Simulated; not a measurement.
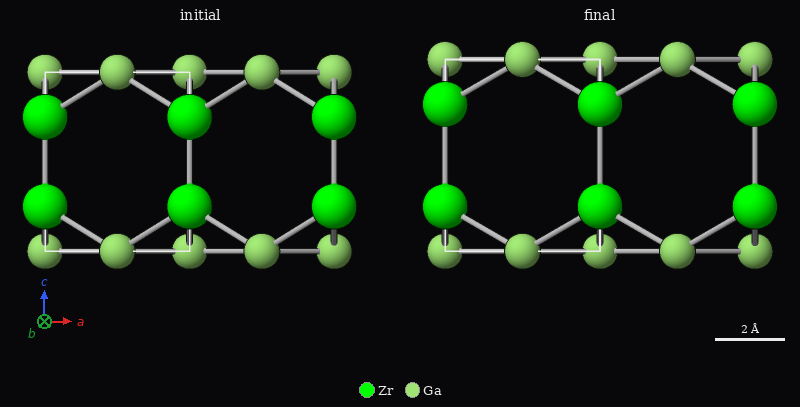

The structure of crystalline Zr₂Ga₃ (built on the random type) (coarse preliminary run) before (left) and after (right) a relaxation, at one scale.

Style: ball-and-stick. Shown: the cell of the calculation, repeated 2 × 1 × 1 with one cell outlined, along the b axis.

Case: random cell with space group P6/mmm (No. 191).

The calculation used an electronic-structure code, DFT PBE, scalar-relativistic, plane waves, PAW.

Input
```yaml
crystal:
  lattice:
    - [4.8656811296, 0.0, 0.0]
    - [-2.4328405648, 4.2138034649, 0.0]
    - [0.0, 0.0, 5.2207670566]
  atoms:
    - { symbol: Zr, position: [0.0, 0.0, 0.25] }
    - { symbol: Zr, position: [0.0, 0.0, 0.75] }
    - { symbol: Ga, position: [0.5, 0.0, 0.0] }
    - { symbol: Ga, position: [0.0, 0.5, 0.0] }
    - { symbol: Ga, position: [0.5, 0.5, 0.0] }
basis:
  ecutwfc: 420
kpoints:
  mp_grid: { grid: [6, 6, 4] }
hamiltonian:
  xc: pbe
scf:
  occupations: { method: gaussian, width: 0.1 }
  lower_state_search: "off"
output:
  forces: true
  stress: true
  eigenvalues: true
relax:
  adjacent_minimum: "off"
  f_tol: 0.04
  max_steps: 70
  cell: { stress_tol: 0.4 }
```

Launched with:
```bash
dft run input.yaml --threads 1 --pin off --max-ram 2560MiB --backend cpu --events-out ev --progress --plain --runs-dir out
```

Question: Describe what moved and what it gained.

Answer: The largest moves relative to the cell, 0.094 Å, are those of Zr1 and Zr2. Zr2 goes along +c. Ga stays in place. The drawn cell changes as follows: a = b 4.866 → 5.215 Å (+7.2 %), c 5.221 → 5.592 Å (+7.1 %); the volume changes by +23.1 %. Among the contacts that change: Zr1–Zr2 2.610 → 2.983 Å, Ga3–Ga4 2.433 → 2.608 Å, Zr1–Ga3 2.761 → 2.916 Å. The space group stays P6/mmm (No. 191). After 3 accepted moves (4 points after the start) the energy has fallen by 1.168 eV per cell of the calculation. Largest force component: 0.8 eV/Å at the start, 0.0095 eV/Å at the end. Pressure: 16.88 GPa at the start and 0.22 GPa at the end. The SCF was repeated once at an unchanged geometry on a basis and grid sized afresh for the cell, which shifted the energy by 9.2 meV per cell of the calculation at most. Cost: 19 s on 1 thread of Intel(R) Xeon(R) 6975P-C (Granite Rapids) (shared host), peak memory 0.5 GiB.
